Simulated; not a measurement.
Wannier-function calculation, with input and output: Rb₃Bi

The run: Wannier-function calculation of Rb₃Bi (Fm-3m, 4 atoms in the cell). Method and program: DFT, PBE, plane waves, PAW, no spin polarisation.

The structure was built on a prototype by a generator. The geometry comes from this level: r2SCAN. It belongs to a series of runs on one base structure; here: plain search. Figures and captions count atoms from 1; the log counts them from 0 in places.

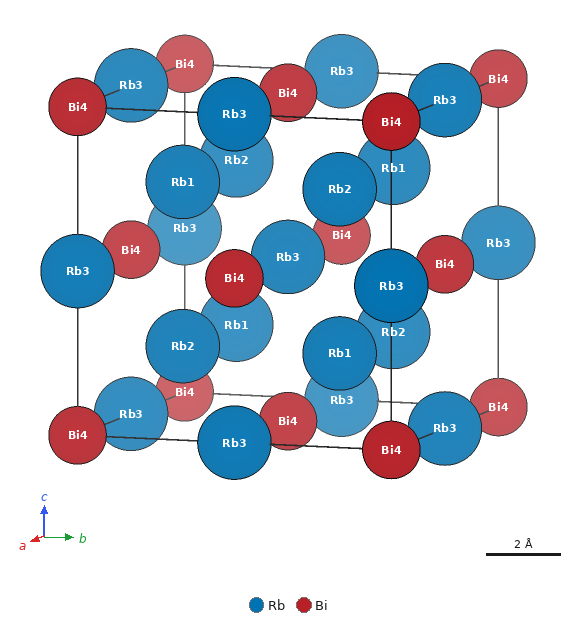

The input geometry (spheres-only view of the cell 4 times as large as that of the calculation, set on its symmetry axes, seen slightly off an axis; atoms are numbered from 1 in the order of the input). An atom can appear more than once, as a periodic image.

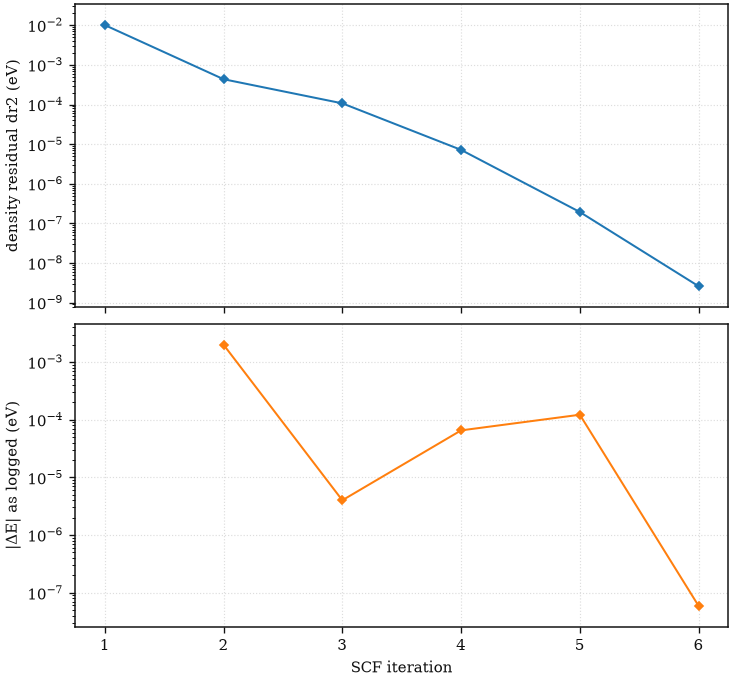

Convergence of the self-consistent field: density residual dr2 and size of the energy change against the SCF iteration. The residual falls at every step.

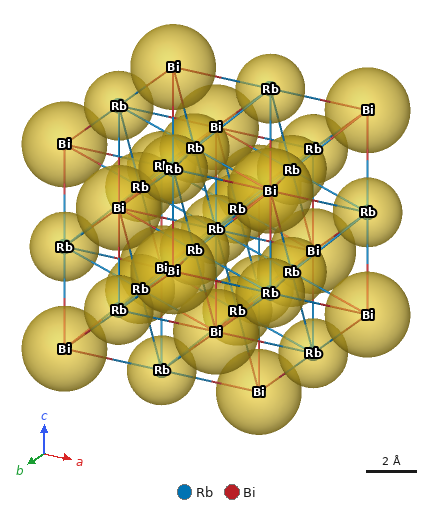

Isosurface of the valence charge density (pseudo) at 0.1 e/Å³ (yellow), seen at an oblique angle. Sticks mark near contacts. The outline is the cell set on symmetry axes. At this value the density breaks into separate islands; it holds about 85 % of the electrons treated as valence (semicore included). It is pinched off along the Rb–Bi (3.89 Å), Rb–Rb (3.89 Å) and Rb–Bi (4.49 Å) contacts. On the grid the lowest density along these lines, outside the cores, is 0.06 e/Å³ (Rb–Bi, 3.89 Å), 0.02 e/Å³ (Rb–Rb, 3.89 Å) and 0.03 e/Å³ (Rb–Bi, 4.49 Å). Core electrons are frozen (PAW), so the fields are smoothed inside the atomic spheres.

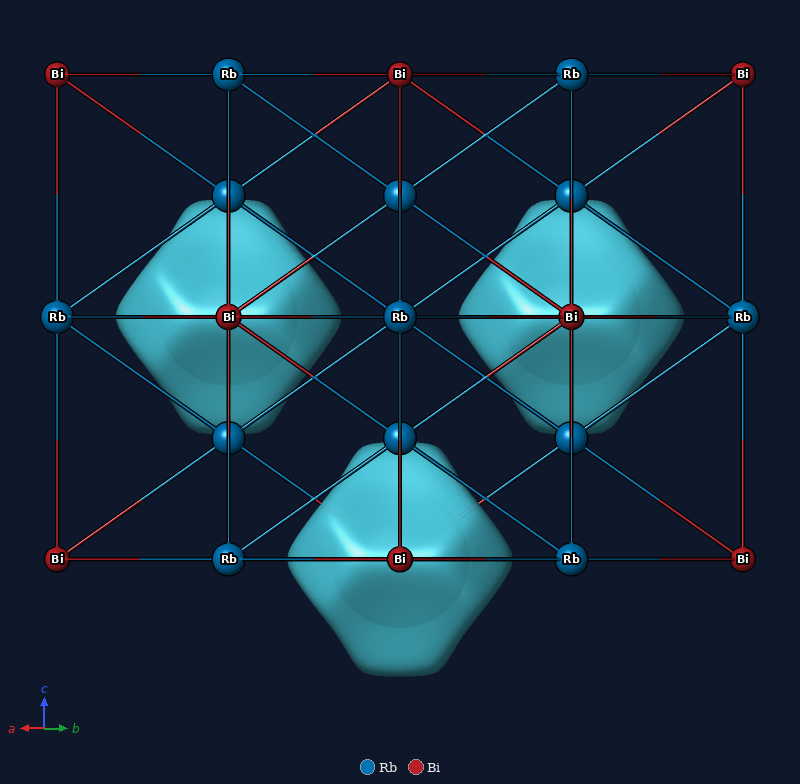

Isosurface of the ELF at 0.5 (cyan), seen along [110]. Only the valence region is drawn (cores and ρ < 0.01 e/Å³ removed). Sticks mark near contacts. The outline is the cell set on symmetry axes. Values along the shortest contacts: Rb–Bi (3.89 Å): the ELF peaks at about 0.55 in the valence shell of Bi, 1.6 Å from its nucleus, and drops to about 0.05 between the two atoms, which marks ionic bonding with no shared pair. Rb–Rb (3.89 Å): the ELF is about 0 at the midpoint.

These pictures come from the run below.

## Input file
```yaml
crystal:
  lattice:
    - [0.0, 4.494254403, 4.494254403]
    - [4.494254403, 0.0, 4.494254403]
    - [4.494254403, 4.494254403, 0.0]
  atoms:
    - { symbol: Rb, position: [0.25, 0.25, 0.25] }
    - { symbol: Rb, position: [0.75, 0.75, 0.75] }
    - { symbol: Rb, position: [0.5, 0.5, 0.5] }
    - { symbol: Bi, position: [0.0, 0.0, 0.0] }
kpoints:
  mp_grid: { grid: [4, 4, 4] }
  band_path:
    path:
      - [[0.0, 0.0, 0.0], [0.5, 7.015093411901e-35, 0.5], [0.625, 0.25, 0.625]]
      - [[0.375, 0.375, 0.75], [0.0, 0.0, 0.0], [0.5, 0.5, 0.5], [0.5, 0.25, 0.75], [0.5, 7.015093411901e-35, 0.5]]
    npoints: 10
hamiltonian:
  xc: pbe
scf:
  occupations: { method: fermi_dirac, width: 0.02 }
  n_extra_bands: 6
output:
  forces: false
  stress: false
  eigenvalues: true
  wannier:
    kmesh: [4, 4, 4]
    projections: [{ species: Bi, l: s, shell: 6 }, { species: Bi, l: p, shell: 6 }]
    minimise: true
    write_hr: true
    conv_tol: 1.0e-08
    max_iter: 1000
    stability_check: false
  write_density: true
  write_potential: true
  elf: true
  volumetric_format: npy
```

## File wannier.win
```
! dft wannier90 interface
! projections by site (counted from 0) and shell: 3 6S, 3 6P
! states of the run's bands (counted from 1): 18-21
! their least projectability: 0.7640
num_bands = 4
num_wann  = 4
num_iter  = 2000
conv_tol = 1e-8
conv_window = 5
guiding_centres = true
write_hr = true

begin unit_cell_cart
Ang
                      0.0              4.494254403              4.494254403
              4.494254403                      0.0              4.494254403
              4.494254403              4.494254403                      0.0
end unit_cell_cart

begin atoms_frac
Rb                      0.25                     0.25                     0.25
Rb                      0.75                     0.75                     0.75
Rb                       0.5                      0.5                      0.5
Bi                       0.0                      0.0                      0.0
end atoms_frac

mp_grid = 4 4 4
```

Command:
```bash
dft run input.yaml --threads 4 --pin off --max-ram 3686MiB --backend cpu --events-out ev --progress --plain --runs-dir out
```

## The program's output
```
scf.n_extra_bands = 6 over 21 filled bands (N_el = 42.0): the run solves 27 bands
Engine: dft, aarch64-unknown-linux-gnu
Pseudopotentials: kind: paw
Pseudopotential: Rb, paw, valence charge 9, recommended cutoff 420 eV (normal), Rb.paw
Pseudopotential: Bi, paw, valence charge 15, recommended cutoff 420 eV (normal), Bi.paw
Functional definition: PBE
  parameter kappa = 0.804
  parameter beta = 0.06672455060314922
  exchange = pbe_x(kappa = kappa, mu = beta*pi^2/3)
  correlation = pbe_c(beta = beta)
Crystal: 4 atoms, lattice volume = 181.553 Å³
Basis set: ecut = 420 eV, 3527 PW (Γ)
Bands: 27, of which v1, the nominal top of the filled ones, is band 21 counted from 1 (20 counted from 0)
Symmetry: 48 space group operations
Space group: Fm-3m (ITA 225), of the structure as read, at distance tolerance 5.7e-5 Å
k-points: 8 of 64
Non-local potential: Rb, projectors of the file, l = 0: 3, l = 1: 2, l = 2: 2
Non-local potential: Bi, projectors of the file, l = 0: 2, l = 1: 2, l = 2: 2, l = 3: 2
PAW form: soft (Blöchl's): semilocal exchange-correlation on the pseudo side does not see the compensation charge
PAW one-centre angular grid: Rb, 110 points (default); XC on 64 Gauss nodes
PAW one-centre angular grid: Bi, 590 points (default); XC on 64 Gauss nodes
Initial density: superposition of atomic densities (neutral atoms: chi_scale 0, normalization atom), corrected by the library's trained network
Initial wavefunctions: pseudopotential atomic-orbital guess
Functional: x = pbe(κ = 0.804, μ = 0.2195149727645171), c = pbe(β = 0.06672455060314922)
SCF iter   1: F=—  HF=-22199.829579 eV  |F-HF|=—  |Δ(HF+E_count)|=         —  Δρ=1.09e-3  dr2=1.01e-2  ethr=1.77e-3  ⟨swp⟩=8.2  Hψ=1111  notcnv=0
preconditioner: auto → Resta (q_TF=auto, 2.138 Å⁻¹)  ε∞=2.4  [insulator: Δε(μ)=0.128 eV  Ē_g=12.085 eV  σ=0.020 eV  W_gap=0.89  n_scr=26 (ndim 8)  ℏωp=14.1 eV  f_vac=0.000  D(μ)=0.29/eV (n_scr^D=0)  ε∞_Penn≈2.4]
SCF iter   2: F=—  HF=-22199.827576 eV  |F-HF|=—  |Δ(HF+E_count)|=   2.00e-3  Δρ=4.29e-4  dr2=4.35e-4  ethr=2.41e-5  ⟨swp⟩=3.0  Hψ=464  notcnv=0  defer=14
SCF iter   3: F=—  HF=-22199.827572 eV  |F-HF|=—  |Δ(HF+E_count)|=   4.00e-6  Δρ=1.97e-4  dr2=1.07e-4  ethr=1.03e-6  ⟨swp⟩=2.0  Hψ=345  notcnv=0  defer=14
SCF iter   4: F=—  HF=-22199.827637 eV  |F-HF|=—  |Δ(HF+E_count)|=   6.53e-5  Δρ=5.70e-5  dr2=7.17e-6  ethr=2.55e-7  ⟨swp⟩=3.0  Hψ=347  notcnv=0  defer=14
SCF iter   5: F=—  HF=-22199.827759 eV  |F-HF|=—  |Δ(HF+E_count)|=   1.22e-4  Δρ=8.08e-6  dr2=1.94e-7  ethr=1.71e-8  ⟨swp⟩=2.0  Hψ=307  notcnv=0  defer=14
SCF iter   6: F=-22199.827759 eV  HF=-22199.827759 eV  |F-HF|=6.91e-11  |Δ(HF+E_count)|=   5.88e-8  Δρ=9.95e-7  dr2=2.60e-9  ethr=2.38e-10  ⟨swp⟩=8.4  Hψ=949  notcnv=0
SCF 1 converged in 6 iterations: F = -22199.827759 eV  dr2 = 2.60e-9
  greatest PAW one-centre occupation: 0.986 electrons in one spin orbital (limit 2), on the Bi atom at site 3 (counted from 0), in its partial waves of l = 2
NSCF: frozen V_eff on 62 k-points
NSCF: frozen V_eff on 11 k-points
WARN: eigensolver did not converge in 10 slots of this pass, the one above among them; of largest residual over every band (k=10): 3 band(s) unlocked (lowest unlocked band 24, counted from 0; max residual 4.59e-2 eV among the unlocked bands, 4.59e-2 eV over every band); of lowest unlocked band (k=4): band 23
the Wannier pass solved 11 of the 64 points of its mesh, and has the states at the others by symmetry: states obtained by the crystal's operations at points that were solved too leave a residual of 3.01e-13 eV (read by the count's bands and the next), within 6.67e-6 eV
SCF converged after 6 iterations
Free energy (F): -22199.827759 eV
Harris-Foulkes:  -22199.827759 eV  (|F-HF|=6.91e-11)
Internal energy: -22199.826698 eV  (E = F + TS)
E sigma→0 (E₀):  -22199.827229 eV
Entropy (-TS):   -0.001061 eV (-0.265 meV/atom)
Fermi energy:    5.226491 eV
--- Per-component energies (eV) ---
  E_band       = -394.773941
  E_kinetic    = 880.610717
  E_local      = -3493.490545  (includes V_loc(G=0)·N_el)
  E_nonlocal   = 1078.063384
  E_hartree    = 1046.125819
  E_xc         = -542.211178
  E_vxc        = -554.197967  (∫ρ·V_xc dr)
  E_paw        = -18518.122905  (= ΣΔE_a)
  E_vpaw       = -398.009806  (= ΣTr[D̂ρ^β])
  E_aug_tail   = -0.000440  (compensation charges beyond the density's cutoff)
  E_ewald      = -2650.801550
  E_smearing   = -0.001061  (= −TS)
  E_closure    = 0.000000  (closes the sum)
  Σ components = -22199.827759   (vs F -22199.827759, Δ=0.00e0)
--- Band table (eV; the first three rows and the last of 8) ---
  k-point 0: bands = ["-23.3174", "-22.3954", "-22.3780", "-15.6799", "-15.6799", "-15.6799", "-15.6730", "-15.6730", "-7.4514", "-7.4514", "-7.4514", "-6.5932", "-6.5932", "-6.5932", "-6.4324", "-6.4324", "-6.4324", "-3.6734", "5.0267", "5.0267", "5.0267", "5.2491", "7.3949", "7.3949", "8.6691", "8.6691", "8.6691"]
  k-point 1: bands = ["-23.3164", "-22.3936", "-22.3810", "-15.6798", "-15.6798", "-15.6796", "-15.6730", "-15.6730", "-7.4611", "-7.4611", "-7.4589", "-6.5690", "-6.5690", "-6.5552", "-6.4940", "-6.4478", "-6.4478", "-3.6070", "4.2421", "4.9845", "4.9845", "6.6663", "7.8466", "7.8466", "8.2545", "8.6778", "8.6778"]
  k-point 2: bands = ["-23.3155", "-22.3883", "-22.3873", "-15.6798", "-15.6798", "-15.6793", "-15.6730", "-15.6730", "-7.4704", "-7.4704", "-7.4662", "-6.5406", "-6.5372", "-6.5372", "-6.5278", "-6.4710", "-6.4710", "-3.5485", "4.0467", "4.9573", "4.9573", "7.3044", "8.0864", "8.4721", "8.4721", "8.6882", "8.6882"]
  k-point 7: bands = ["-23.3148", "-22.3882", "-22.3882", "-15.6797", "-15.6795", "-15.6795", "-15.6730", "-15.6730", "-7.5040", "-7.4614", "-7.4614", "-6.6318", "-6.5761", "-6.4918", "-6.4918", "-6.4424", "-6.4399", "-3.5271", "4.5524", "4.5524", "4.9650", "6.8148", "7.9929", "7.9929", "8.6413", "9.0799", "9.2971"]
Wannier search: line search 1 of at most 1000: gauge-dependent spread (as the search counts it) 3.2826686 Å², largest recent change 7.2e-3 Å² against conv_tol 1.0e-8 Å², 0 stops escaped
```

## File rho_z.tsv
```
# z_ang	rho[e/angstrom^3]
# format = dft-planar-average/11
# lattice	0.000000000	4.494254403	4.494254403
# lattice	4.494254403	0.000000000	4.494254403
# lattice	4.494254403	4.494254403	0.000000000
# sites	4
# site	37	2.247127202	2.247127202	2.247127202
# site	37	6.741381605	6.741381605	6.741381605
# site	37	4.494254403	4.494254403	4.494254403
# site	83	0.000000000	0.000000000	0.000000000
0.000000	3.717408e-1
0.141241	3.640000e-1
0.282482	3.428774e-1
0.423722	3.131945e-1
0.564963	2.808475e-1
0.706204	2.518459e-1
0.847445	2.310699e-1
0.988686	2.207773e-1
1.129926	2.179311e-1
1.271167	2.161550e-1
1.412408	2.127144e-1
1.553649	2.092322e-1
1.694889	2.070517e-1
1.836130	2.056997e-1
1.977371	2.037199e-1
2.118612	2.002160e-1
2.259853	1.961253e-1
2.401093	1.932178e-1
2.542334	1.922062e-1
2.683575	1.920828e-1
2.824816	1.912447e-1
2.966057	1.893452e-1
3.107297	1.876726e-1
3.248538	1.876726e-1
3.389779	1.893452e-1
3.531020	1.912447e-1
3.672261	1.920828e-1
3.813501	1.922062e-1
3.954742	1.932178e-1
4.095983	1.961253e-1
4.237224	2.002160e-1
4.378464	2.037199e-1
4.519705	2.056997e-1
4.660946	2.070517e-1
4.802187	2.092322e-1
4.943428	2.127144e-1
5.084668	2.161550e-1
5.225909	2.179311e-1
5.367150	2.207773e-1
5.508391	2.310699e-1
5.649632	2.518459e-1
5.790872	2.808475e-1
5.932113	3.131945e-1
6.073354	3.428774e-1
6.214595	3.640000e-1
```

## File v_z.tsv
```
# z_ang	v_es[eV]	v_tot[eV]
# format = dft-planar-average/11
# xc	pbe
# density_cutoff_ev	1680
# datasets	Rb=:simpson_from_first_knot:soft	Bi=:simpson_from_first_knot:soft
# lattice	0.000000000	4.494254403	4.494254403
# lattice	4.494254403	0.000000000	4.494254403
# lattice	4.494254403	4.494254403	0.000000000
# sites	4
# site	37	2.247127202	2.247127202	2.247127202
# site	37	6.741381605	6.741381605	6.741381605
# site	37	4.494254403	4.494254403	4.494254403
# site	83	0.000000000	0.000000000	0.000000000
0.000000	1.236169e0	-6.620324e0
0.141241	1.320507e0	-6.531299e0
0.282482	1.572394e0	-6.298537e0
0.423722	1.967748e0	-5.921794e0
0.564963	2.418780e0	-5.485538e0
0.706204	2.770791e0	-5.202096e0
0.847445	2.858864e0	-5.125920e0
0.988686	2.601140e0	-5.298631e0
1.129926	2.064710e0	-5.789406e0
1.271167	1.437860e0	-6.404038e0
1.412408	9.154013e-1	-6.892868e0
1.553649	6.367814e-1	-7.138774e0
1.694889	6.667280e-1	-7.068254e0
1.836130	9.916263e-1	-6.694804e0
1.977371	1.525756e0	-6.106985e0
2.118612	2.104242e0	-5.456290e0
2.259853	2.511309e0	-4.964347e0
2.401093	2.565304e0	-4.808984e0
2.542334	2.211054e0	-5.065572e0
2.683575	1.552074e0	-5.634465e0
2.824816	7.983396e-1	-6.251907e0
2.966057	1.686361e-1	-6.741817e0
3.107297	-1.830829e-1	-7.036187e0
3.248538	-1.830829e-1	-7.036187e0
3.389779	1.686361e-1	-6.741817e0
3.531020	7.983396e-1	-6.251907e0
3.672261	1.552074e0	-5.634465e0
3.813501	2.211054e0	-5.065572e0
3.954742	2.565304e0	-4.808984e0
4.095983	2.511309e0	-4.964347e0
4.237224	2.104242e0	-5.456290e0
4.378464	1.525756e0	-6.106985e0
4.519705	9.916263e-1	-6.694804e0
4.660946	6.667280e-1	-7.068254e0
4.802187	6.367814e-1	-7.138774e0
4.943428	9.154013e-1	-6.892868e0
5.084668	1.437860e0	-6.404038e0
5.225909	2.064710e0	-5.789406e0
5.367150	2.601140e0	-5.298631e0
5.508391	2.858864e0	-5.125920e0
5.649632	2.770791e0	-5.202096e0
5.790872	2.418780e0	-5.485538e0
5.932113	1.967748e0	-5.921794e0
6.073354	1.572394e0	-6.298537e0
6.214595	1.320507e0	-6.531299e0
```

## Summary

| quantity | value |
| --- | --- |
| outcome | converged |
| space group (tolerance 0.01 Å) | Fm-3m (225) |
| electrons treated | 42 |
| free energy | −22199.8278 eV |
| total spread of the Wannier functions | 17.673 Å² |
| Fermi energy | 5.226 eV |
| band gap | 0.09 eV |
| hardware | 4 threads of Arm Neoverse V2, 24 GiB of memory available, shared host |
| wall time | 3.3 s (CPU time 12 s) |
| peak memory | 0.46 GiB |

## Notes

Settings chosen away from the usual ones: plain search. Warnings of the run: the eigensolver left some states unconverged. Spin–orbit coupling is left out, which matters for Bi.
